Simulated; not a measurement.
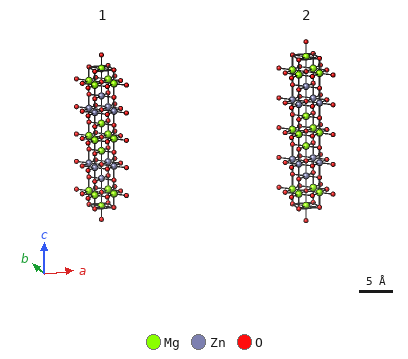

Two geometries of solid Mg3Zn2O5 (a generated structure, set up in I4/mmm) (coarse preliminary run), drawn at one scale. One is the start of a relaxation, the other its converged end. Style: ball-and-stick. Shown: the conventional cell (2 times the calculation's cell), slightly off an axis. Lengths and directions refer to the drawn axes.

All numbers below come from DFT PBE, scalar-relativistic, plane waves, PAW. (plane-wave cutoff 420 eV; k-point mesh 8 × 8 × 8; occupations gaussian; smearing width 0.1 eV; no spin polarisation; cell and atoms relaxed; force threshold 0.04 eV/Å; at most 70 steps)

### Which of the two is the end point?

Structure 1 is the relaxed one. The largest moves relative to the cell, 0.034 Å, are those of O atoms. By element the largest moves are O 0.034 Å, Mg 0.009 Å, Zn 0.007 Å. Cell: a = b 3.288 → 3.031 Å (−7.8 %), c 23.247 → 21.441 Å (−7.8 %). Volume −21.6 %. Some distances before and after: Mg–O 2.325 → 2.110 Å, Mg–O 2.325 → 2.135 Å, O–Zn 2.325 → 2.143 Å, O–Zn 2.325 → 2.171 Å. The space group stays I4/mmm (No. 139). The energy falls by 237 meV per atom in 6 accepted moves (8 points after the start). Largest force component: 0.23 eV/Å at the start, 0.0013 eV/Å at the end. The pressure goes from −22.51 to −0.01 GPa. The SCF was repeated twice at an unchanged geometry on a basis and grid sized afresh for the cell, which shifted the energy by 3.5 meV per atom at most.

The PBE cell relaxation behind this (10 atoms in its input) needed 1.9 min of wall time on 4 threads of Intel Xeon at 2.5 GHz (Skylake/Cascade Lake), with a peak memory of 0.68 GiB. Command: `dft run input.yaml --threads 4 --pin off --max-ram 8192MiB --backend cpu --events-out ev --progress --plain --runs-dir out`. The host was shared, and the program was a development build.
